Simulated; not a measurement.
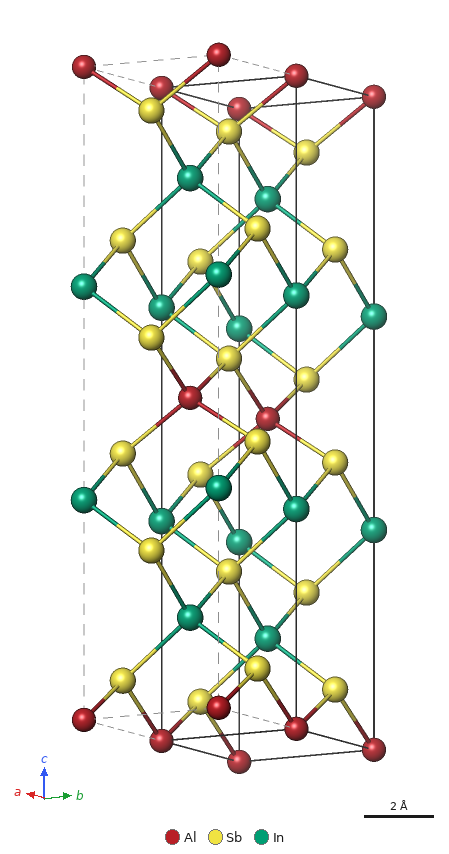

View from a general direction, drawn as a ball-and-stick model. The conventional unit cell (solid box) is repeated to 2×1×1 cells.

AlIn2Sb3, space group I-4m2 (No. 119), a = 4.54 Å, b = 4.54 Å, c = 19.30 Å, α = 90.00°, β = 90.00°, γ = 90.00°.

The calculation used an electronic-structure code, difference of finished runs, DFT, PBE, plane waves, PAW, with an energy cutoff of 420 eV.

What is the band gap, if any?

Answer. A semiconductor at this level, with a gap of 0.15 eV.

Starting structure: a structure type filled with these elements by a generator (whether the compound takes this form wasn't checked). Earlier steps of the study, as a rule a relaxation of our own, may have changed the cell and positions, so they can lie some per cent off the listed ones. A calculation with the program used it as input.
